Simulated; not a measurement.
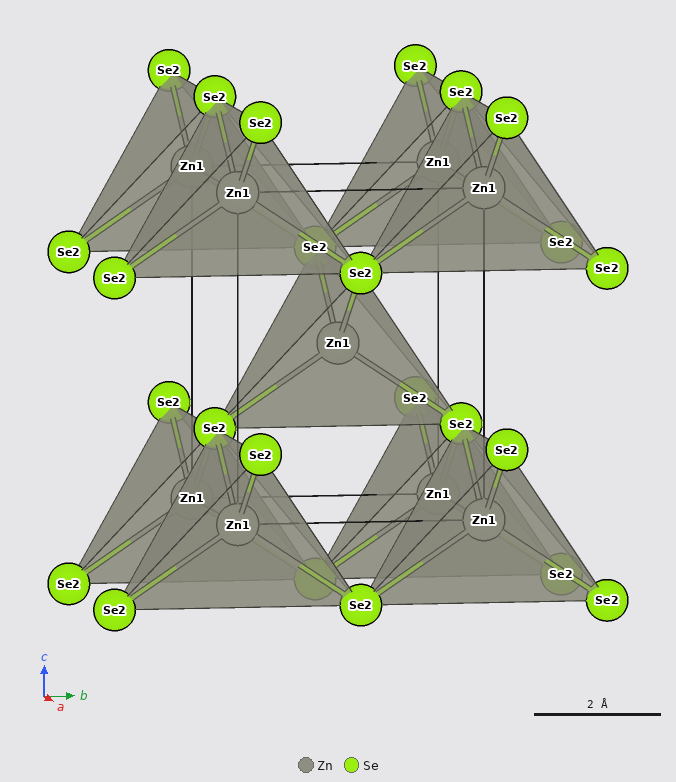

Fig. 1: The structure (polyhedral view of the cell 2 times as large as that of the calculation, set on its symmetry axes, seen slightly off an axis; polyhedra are completed across the faces of the cell; atoms are numbered from 1 in the order of the input).

**Two runs on ZnSe**

System: ZnSe (I-4m2, 2 atoms in the cell).
Method of run 1: DFT, PBE, plane waves, PAW, no spin polarisation.

The structure was built on a prototype by a generator. The geometry comes from this level: r2SCAN (a point of a series of strains). Text and figures count atoms from 1; the logs count them from 0 in places.

## The input, run 1
```yaml
crystal:
  lattice:
    - [0.0, 2.8324206805, 2.8324206805]
    - [2.6692732493, 0.0, 2.8324206805]
    - [2.6692732493, 2.8324206805, 0.0]
  atoms:
    - { symbol: Zn, position: [0.0, 0.0, 0.0] }
    - { symbol: Se, position: [0.25, 0.25, 0.25] }
kpoints:
  mp_grid: { grid: [8, 8, 8] }
  band_path:
    path:
      - [0.0, 0.0, 0.0]
      - [-0.5, -0.5, 0.0]
      - [-0.375, -0.375, 0.25]
      - [-0.375, 0.0, 0.375]
      - [0.0, 0.0, 0.5]
      - [-0.5, -0.25, 0.25]
    npoints: 1
hamiltonian:
  xc: pbe
scf:
  occupations: { method: fermi_dirac, width: 0.02 }
  n_extra_bands: 4
output:
  forces: true
  stress: true
  eigenvalues: true
```

Hardware: 4 threads of an Arm (aarch64) CPU, shared host.

## Output, shortened to warnings, some set-up lines, iterations and results (run 1)
```
Basis set: ecut = 420 eV, 845 PW (Γ), exchange–correlation on 54×54×54 points (8 copies of the dense FFT grid, shifted against one another)
Symmetry: 8 space group operations
k-points: 59 of 512 (time reversal used)
Initial density: superposition of atomic densities (neutral atoms: chi_scale 0, normalization atom), corrected by the library's trained network
[...]
SCF iter   1: F=—  HF=-8789.445682 eV  |F-HF|=—  |Δ(HF+E_count)|=         —  Δρ=7.26e-4  dr2=2.87e-4  ethr=1.77e-3  ⟨swp⟩=5.9  Hψ=5694  notcnv=0
SCF iter   2: F=—  HF=-8789.445570 eV  |F-HF|=—  |Δ(HF+E_count)|=   1.12e-4  Δρ=3.55e-4  dr2=2.83e-5  ethr=1.02e-6  ⟨swp⟩=2.0  Hψ=2472  notcnv=0
SCF iter   3: F=—  HF=-8789.445590 eV  |F-HF|=—  |Δ(HF+E_count)|=   1.99e-5  Δρ=1.51e-4  dr2=4.72e-6  ethr=1.01e-7  ⟨swp⟩=2.0  Hψ=1888  notcnv=0
SCF iter   4: F=—  HF=-8789.445590 eV  |F-HF|=—  |Δ(HF+E_count)|=   2.30e-8  Δρ=7.20e-5  dr2=7.51e-7  ethr=1.69e-8  ⟨swp⟩=2.0  Hψ=1534  notcnv=0
SCF iter   5: F=—  HF=-8789.445592 eV  |F-HF|=—  |Δ(HF+E_count)|=   1.81e-6  Δρ=2.19e-5  dr2=1.45e-7  ethr=2.68e-9  ⟨swp⟩=2.0  Hψ=1888  notcnv=0
SCF iter   6: F=-8789.445592 eV  HF=-8789.445592 eV  |F-HF|=1.24e-8  |Δ(HF+E_count)|=   2.30e-7  Δρ=4.59e-6  dr2=4.43e-9  ethr=3.57e-10  ⟨swp⟩=5.9  Hψ=5046  notcnv=0
SCF 1 converged in 6 iterations: F = -8789.445592 eV  dr2 = 4.43e-9
NSCF: frozen V_eff on 6 k-points
SCF converged after 6 iterations
Free energy (F): -8789.445592 eV
Harris-Foulkes:  -8789.445592 eV  (|F-HF|=1.24e-8)
Internal energy: -8789.445592 eV  (E = F + TS)
E sigma→0 (E₀):  -8789.445592 eV
Fermi energy:    8.467547 eV
--- Per-component energies (eV) ---
  E_band       = -362.335876
  E_kinetic    = 251.657921
  E_local      = -4296.041136  (includes V_loc(G=0)·N_el)
  E_nonlocal   = 17.743345
  E_hartree    = 1996.191378
  E_xc         = -242.410821
  E_vxc        = -151.506384  (∫ρ·V_xc dr)
  E_paw        = -3738.512012  (= ΣΔE_a)
  E_vpaw       = -176.570631  (= ΣTr[D̂ρ^β])
  E_aug_tail   = -0.000930  (compensation charges beyond the density's cutoff)
  E_ewald      = -2778.073336
  E_smearing   = -0.000000  (= −TS)
  E_closure    = 0.000000  (closes the sum)
  Σ components = -8789.445592   (vs F -8789.445592, Δ=0.00e0)
--- Forces (eV/Å), atoms counted from 1 ---
  atom   1  Zn     0.00000000     0.00000000     0.00000000
  atom   2  Se     0.00000000     0.00000000    -0.00000000
  max |Σ_I F_I| component: 2.78e-17 eV/Å
--- Stress (GPa, compression-positive) ---
        7.678287       0.000000       0.000000
        0.000000       6.056466       0.000000
        0.000000       0.000000       6.056466
  P = ⅓ Tr σ = 6.5971 GPa (65.971 kbar)
```

The input of run 2 differs as follows (lines with − go, lines with + come):
```diff
-  xc: pbe
+  xc: r2scan
-  occupations: { method: fermi_dirac, width: 0.02 }
+  occupations: { method: fixed }
```

Predict how the results change.

The total energies belong to different methods, so their difference says nothing on which is more stable or more accurate. The gap on the mesh goes from 1.39 to 1.98 eV. The pressure goes from 6.60 to 4.35 GPa. The functional changes from PBE to r2SCAN. The SCF takes 8 iterations against 6. The default cutoff goes from 420 to 500 eV with the change. The plane waves at Γ go from 845 to 1081.

## Output, shortened to warnings, some set-up lines, iterations and results (run 2)
```
Basis set: ecut = 500 eV, 1081 PW (Γ), exchange–correlation on 120×120×120 points (64 copies of the dense FFT grid, shifted against one another)
Symmetry: 8 space group operations
k-points: 59 of 512 (time reversal used)
Initial density: superposition of atomic densities (neutral atoms: chi_scale 0, normalization atom), corrected by the library's trained network
[...]
SCF iter   1: F=—  HF=-8805.454638 eV  |F-HF|=—  |Δ(HF+E_count)|=         —  Δρ=1.44e-2  dr2=4.15e-2  dr2_τ=6.84e-3  ethr=1.77e-3  ⟨swp⟩=4.9  Hψ=4884  notcnv=0  defer=109
SCF iter   2: F=—  HF=-8805.457539 eV  |F-HF|=—  |Δ(HF+E_count)|=   2.90e-3  Δρ=3.55e-3  dr2=5.86e-3  dr2_τ=1.95e-4  ethr=1.48e-4  ⟨swp⟩=2.4  Hψ=2153  notcnv=0  defer=114
SCF iter   3: F=—  HF=-8805.453721 eV  |F-HF|=—  |Δ(HF+E_count)|=   3.82e-3  Δρ=2.76e-3  dr2=1.35e-3  dr2_τ=1.08e-5  ethr=2.09e-5  ⟨swp⟩=2.4  Hψ=1677  notcnv=0  defer=118
SCF iter   4: F=—  HF=-8805.453921 eV  |F-HF|=—  |Δ(HF+E_count)|=   2.00e-4  Δρ=4.94e-4  dr2=5.69e-5  dr2_τ=3.14e-6  ethr=4.83e-6  ⟨swp⟩=3.0  Hψ=2130  notcnv=0  defer=118
SCF iter   5: F=—  HF=-8805.453912 eV  |F-HF|=—  |Δ(HF+E_count)|=   9.46e-6  Δρ=5.00e-5  dr2=8.86e-7  dr2_τ=1.75e-8  ethr=2.03e-7  ⟨swp⟩=2.0  Hψ=1992  notcnv=0  defer=111
SCF iter   6: F=—  HF=-8805.453912 eV  |F-HF|=—  |Δ(HF+E_count)|=   1.11e-7  Δρ=4.71e-5  dr2=7.54e-7  dr2_τ=9.23e-9  ethr=3.57e-10  ⟨swp⟩=7.0  Hψ=5586  notcnv=0
SCF iter   7: F=—  HF=-8805.453912 eV  |F-HF|=—  |Δ(HF+E_count)|=   4.18e-8  Δρ=2.04e-5  dr2=1.33e-7  dr2_τ=4.19e-10  ethr=2.69e-9  ⟨swp⟩=2.0  Hψ=1443  notcnv=0
SCF iter   8: F=-8805.453912 eV  HF=-8805.453912 eV  |F-HF|=1.94e-9  |Δ(HF+E_count)|=   9.57e-9  Δρ=4.54e-6  dr2=6.60e-9  dr2_τ=2.02e-11  ethr=3.57e-10  ⟨swp⟩=5.0  Hψ=4188  …
SCF 1 converged in 8 iterations: F = -8805.453912 eV  dr2 = 6.60e-9
NSCF: frozen V_eff on 6 k-points
SCF converged after 8 iterations
Free energy (F): -8805.453912 eV
Harris-Foulkes:  -8805.453912 eV  (|F-HF|=1.94e-9)
Internal energy: -8805.453912 eV  (E = F + TS)
E sigma→0 (E₀):  -8805.453912 eV
Fermi energy:    7.465630 eV
--- Per-component energies (eV) ---
  E_band       = -380.627005
  E_kinetic    = 251.081893
  E_local      = -4303.067317  (includes V_loc(G=0)·N_el)
  E_nonlocal   = 22.308069
  E_hartree    = 2002.035286
  E_xc         = -223.172551
  E_vxc        = -160.594341  (∫ρ·V_xc dr)
  E_paw        = -3774.618316  (= ΣΔE_a)
  E_vpaw       = -202.547864  (= ΣTr[D̂ρ^β])
  E_aug_tail   = -0.000249  (compensation charges beyond the density's cutoff)
  E_vtau       = 8.125976  (kinetic-family band-sum trace: ∫τ·v_τ [+ j·A + Jᵃ·Aᵃ] dr)
  E_ewald      = -2778.073336
  E_core_change = -1.947389  (= ΣΔE_core)
  E_smearing   = -0.000000  (= −TS)
  E_closure    = -0.000000  (closes the sum)
  Σ components = -8805.453912   (vs F -8805.453912, Δ=0.00e0)
--- Forces (eV/Å), atoms counted from 1 ---
  atom   1  Zn     0.00000000     0.00000000     0.00000000
  atom   2  Se     0.00000000     0.00000000    -0.00000000
  max |Σ_I F_I| component: 2.78e-17 eV/Å
--- Stress (GPa, compression-positive) ---
        5.568413       0.000000       0.000000
        0.000000       3.743714       0.000000
        0.000000       0.000000       3.743714
  P = ⅓ Tr σ = 4.3519 GPa (43.519 kbar)
```

## The two runs side by side

| quantity | run 1 | run 2 |
| --- | --- | --- |
| outcome | converged | converged |
| free energy per atom (eV) | −4394.7228 | −4402.7270 |
| gap on the mesh (eV) | 1.39 | 1.98 |
| pressure (GPa) | 6.60 | 4.35 |
| largest force (eV/Å) | 0.000 | 0.000 |
| SCF iterations | 6 | 8 |
| irreducible k-points | 59 | 59 |
| plane waves at Γ | 845 | 1081 |
| wall time (shared host) | 1.6 s | 3.8 s |

For run 1: The cell is under a pressure of 6.6 GPa at this level, so it is not at its volume of zero pressure.
